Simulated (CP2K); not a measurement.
Run report: CaZn₂Sb₂, single-point calculation

- system: CaZn₂Sb₂ (P-3m1, 5 atoms in the cell)
- method: DFT, PBE, Gaussian and plane waves, basis DZVP-MOLOPT-SR-GTH, GTH potentials (CP2K 2026.2)

The structure was built on a prototype by a generator; it need not be a known phase. The geometry comes from this level: r2SCAN (a point of a series of volumes). It belongs to a series of runs on one base structure; here: volume -6%.

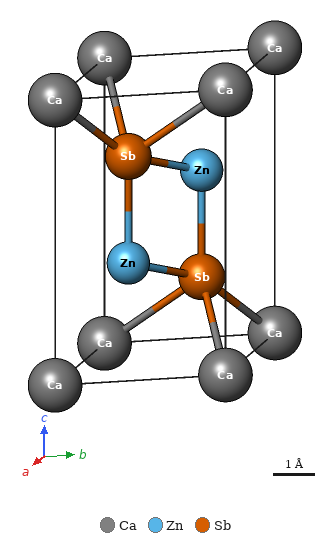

*The structure as given in the input (ball-and-stick view of the cell of the calculation, seen slightly off an axis).*

## The input
```
&GLOBAL
 PROJECT run
 RUN_TYPE ENERGY_FORCE
 PRINT_LEVEL LOW
&END GLOBAL
&FORCE_EVAL
 METHOD QS
 STRESS_TENSOR ANALYTICAL
 &DFT
  BASIS_SET_FILE_NAME BASIS_MOLOPT
  POTENTIAL_FILE_NAME GTH_POTENTIALS
  &QS
   EXTRAPOLATION USE_GUESS
  &END QS
  &MGRID
   CUTOFF 500
   REL_CUTOFF 50
  &END MGRID
  &XC
   &XC_FUNCTIONAL PBE
   &END XC_FUNCTIONAL
  &END XC
  &KPOINTS
   SCHEME MONKHORST-PACK 5 5 3
   SYMMETRY F
   FULL_GRID F
  &END KPOINTS
  &SCF
   ADDED_MOS 11
   EPS_SCF 1e-6
   MAX_SCF 80
   &DIAGONALIZATION
   &END DIAGONALIZATION
   &MIXING
    METHOD BROYDEN_MIXING
    ALPHA 0.3
   &END MIXING
   &SMEAR
    METHOD FERMI_DIRAC
    ELECTRONIC_TEMPERATURE [K] 232
   &END SMEAR
   &PRINT
    &ITERATION_INFO
    &END ITERATION_INFO
   &END PRINT
  &END SCF
 &END DFT
 &SUBSYS
  &CELL
   A 4.35031379 0.00000000 0.00000000
   B -2.17515690 3.76748226 0.00000000
   C 0.00000000 -0.00000000 7.30756221
  &END CELL
  &COORD
   SCALED
   Ca -0.00000000 -0.00000000 -0.00000000
   Zn 0.33333333 0.66666667 0.63207058
   Zn 0.66666667 0.33333333 0.36792942
   Sb 0.33333333 0.66666667 0.25855948
   Sb 0.66666667 0.33333333 0.74144052
  &END COORD
  &KIND Ca
   BASIS_SET DZVP-MOLOPT-SR-GTH
   POTENTIAL GTH-PBE
  &END KIND
  &KIND Zn
   BASIS_SET DZVP-MOLOPT-SR-GTH
   POTENTIAL GTH-PBE
  &END KIND
  &KIND Sb
   BASIS_SET DZVP-MOLOPT-SR-GTH
   POTENTIAL GTH-PBE
  &END KIND
 &END SUBSYS
 &PRINT
  &STRESS_TENSOR
  &END STRESS_TENSOR
  &FORCES
  &END FORCES
 &END PRINT
&END FORCE_EVAL
```

Run as:
```bash
cp2k.psmp -i run.inp
```

## Log
```
t_cwkm

 CP2K| version string:                                       CP2K version 2026.2
 CP2K|            td4 dftd4_v4_2 s_dftd3 mctc-lib tblite sirius libvori libbqb l
 CP2K|            libvdwxc hdf5 trexio greenx
 CP2K| Input file name                                                   run.inp

 GLOBAL| Force Environment number                                              1
 GLOBAL| Cholesky decomposition library                                ScaLAPACK
 GLOBAL| Direct generalized diagonalization requested                          F
 GLOBAL| Matrix multiplication library                                 ScaLAPACK

 GENERATE|  Preliminary Number of Bonds generated:                             0
 GENERATE|  Achieved consistency in connectivity generation.

 *******************************************************************************
 *******************************************************************************
 **                                                                           **
 **     #####                         ##              ##                      **
 **    ##   ##            ##          ##              ##                      **
 **   ##     ##                       ##            ######                    **
 **   ##     ##  ##   ##  ##   #####  ##  ##   ####   ##    #####    #####    **
 **   ##     ##  ##   ##  ##  ##      ## ##   ##      ##   ##   ##  ##   ##   **
 **   ##  ## ##  ##   ##  ##  ##      ####     ###    ##   ######   ######    **
 **    ##  ###   ##   ##  ##  ##      ## ##      ##   ##   ##       ##        **
 **     #######   #####   ##   #####  ##  ##  ####    ##    #####   ##        **
 **           ##                                                    ##        **
 **                                                                           **
 **                                                ... make the atoms dance   **
 **                                                                           **
 **                      J. Chem. Phys. 152, 194103 (2020)                    **
 **                                                                           **
 *******************************************************************************

 TOTAL NUMBERS AND MAXIMUM NUMBERS

  Total number of            - Atomic kinds:                                   3
                             - Atoms:                                          5
                             - Shell sets:                                     5
                             - Shells:                                        30
                             - Primitive Cartesian functions:                 28
                             - Cartesian basis functions:                    103
                             - Spherical basis functions:                     90

  Maximum angular momentum of- Orbital basis functions:                        3
                             - Local part of the GTH pseudopotential:          2
                             - Non-local part of the GTH pseudopotential:      4

 SCF PARAMETERS         Density guess:                                    ATOMIC
                        --------------------------------------------------------
                        max_scf:                                              80
                        max_scf_history:                                       0
                        max_diis:                                              4
                        --------------------------------------------------------
                        eps_scf:                                        1.00E-06
                        eps_scf_history:                                0.00E+00
                        eps_diis:                                       1.00E-01
                        eps_eigval:                                     1.00E-05
                        --------------------------------------------------------
                        level_shift [a.u.]:                             0.000000
                        added MOs                                        11    0
                        --------------------------------------------------------
                        Mixing method:                            BROYDEN_MIXING
                                                charge density mixing in g-space
                        --------------------------------------------------------
                        Smear method:                                FERMI_DIRAC
                        Electronic temperature [K]:                        232.0
                        Electronic temperature [a.u.]:                  7.35E-04
                        Accuracy threshold:                             1.00E-10
                        --------------------------------------------------------
                        No outer SCF

 Extrapolation method: initial_guess

 Number of electrons:                                                         44
 Number of occupied orbitals:                                                 22
 Number of molecular orbitals:                                                33

 Number of orbital functions:                                                 90
 Number of independent orbital functions:                                     90

 SCF WAVEFUNCTION OPTIMIZATION

  ------------------------------------------------------------------------------
     1 NoMix/Diag. 0.30E+00    0.8     1.46008940      -169.4389799977 -1.69E+02
     2 Broy./Diag. 0.30E+00    1.3     0.07718318      -169.2383177880  2.01E-01
     3 Broy./Diag. 0.30E+00    1.3     0.04840675      -168.8853303122  3.53E-01
     4 Broy./Diag. 0.30E+00    1.5     0.02613039      -168.8806407680  4.69E-03
     5 Broy./Diag. 0.30E+00    1.5     0.00623872      -168.9287334679 -4.81E-02
     6 Broy./Diag. 0.30E+00    1.4     0.00210664      -168.9244985595  4.23E-03
     7 Broy./Diag. 0.30E+00    1.3     0.00122702      -168.9140304468  1.05E-02
     8 Broy./Diag. 0.30E+00    1.3     0.00014165      -168.9137798895  2.51E-04
     9 Broy./Diag. 0.30E+00    1.3     0.00005062      -168.9135396839  2.40E-04
    10 Broy./Diag. 0.30E+00    1.3     0.00004725      -168.9134872916  5.24E-05
    11 Broy./Diag. 0.30E+00    1.3     0.00001826      -168.9135130841 -2.58E-05
    12 Broy./Diag. 0.30E+00    1.3     0.00000295      -168.9135798103 -6.67E-05
    13 Broy./Diag. 0.30E+00    1.3     0.00000304      -168.9136024836 -2.27E-05
    14 Broy./Diag. 0.30E+00    1.3     0.00000154      -168.9136014807  1.00E-06
    15 Broy./Diag. 0.30E+00    1.3     0.00000027      -168.9135990565  2.42E-06

  *** SCF run converged in    15 steps ***

  Electronic density on regular grids:        -43.9999999537        0.0000000463
  Core density on regular grids:               43.9999999937       -0.0000000063
  Total charge density on r-space grids:        0.0000000400
  Total charge density g-space grids:           0.0000000400

  Overlap energy of the core charge distribution:               0.00000001311878
  Self energy of the core charge distribution:               -255.53892447249694
  Core Hamiltonian energy:                                     73.03871647392099
  Hartree energy:                                              39.67341892314529
  Exchange-correlation energy:                                -26.08674230167502
  Electronic entropic energy:                                  -0.00006769265232
  Fermi energy:                                                 0.22330297419880

  Total energy:                                              -168.91359905652163
  Total energy (extrapolated to T->0):                       -168.91356521019549

 ENERGY| Total FORCE_EVAL ( QS ) energy [hartree]           -168.913599833236503

 FORCES| Atomic forces [hartree/bohr]
 FORCES|   Atom     x               y               z               |f|
 FORCES|      1 -3.64944657E-14  1.78370875E-08  9.70898783E-08   9.87147718E-08
 FORCES|      2 -2.51000983E-06  1.42177664E-06  2.04529056E-03   2.04529259E-03
 FORCES|      3  2.51001302E-06 -1.40057031E-06 -2.04527350E-03   2.04527552E-03
 FORCES|      4 -2.91008956E-06  1.69151870E-06 -9.04646579E-03   9.04646642E-03
 FORCES|      5  2.91008715E-06 -1.73055674E-06  9.04635352E-03   9.04635415E-03
 FORCES| Sum     7.35210266E-13  5.38399054E-12  1.87485117E-09
 FORCES| Total atomic force                                       1.87485905E-09

 STRESS| Analytical stress tensor [bar]
 STRESS|                        x                   y                   z
 STRESS|      x        6.51629105541E+04  -1.23179743841E+01   3.61097283956E+00
 STRESS|      y       -1.23179743841E+01   6.51493428435E+04  -2.20899513469E+00
 STRESS|      z        3.61097283956E+00  -2.20899513469E+00   5.08661916049E+04
 STRESS| 1/3 Trace                                             6.03928150008E+04
 STRESS| Determinant                                           2.15943292371E+14

 STRESS| Eigenvectors and eigenvalues of the analytical stress tensor [bar]
 STRESS|                        1                   2                   3
 STRESS| Eigenvalues   5.08661903522E+04   6.51420642247E+04   6.51701904256E+04
 STRESS|      x          -0.000252440437      0.508720371088      0.860931774483
 STRESS|      y           0.000154439679      0.860931811481     -0.508720347666
 STRESS|      z           0.999999956211     -0.000004540440      0.000295900614
```

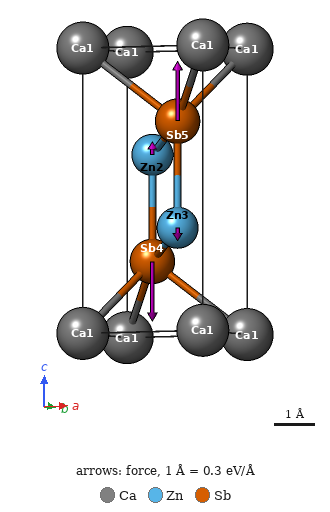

*Forces on the atoms as pink arrows (ball-and-stick view of the cell of the calculation, seen at an oblique angle; atoms are numbered from 1 in the order of the input).*

The largest act on Sb4, Sb5 (0.47 eV/Å). The geometry is not a stationary point of this energy.

## Key numbers

```tsv
quantity	value
outcome	converged
space group (tolerance 0.01 Å)	P-3m1 (164)
free energy	−4596.3732 eV
pressure	6.04 GPa
largest force (length of the vector)	0.465 eV/Å
hardware	2 threads of Intel Xeon (Granite Rapids), 12 GiB of memory available, shared host
wall time	24 s (CPU time 45 s)
peak memory	0.49 GiB
```

## Remarks

The cell is under a pressure of 6.0 GPa at this level, so it is not at its volume of zero pressure.
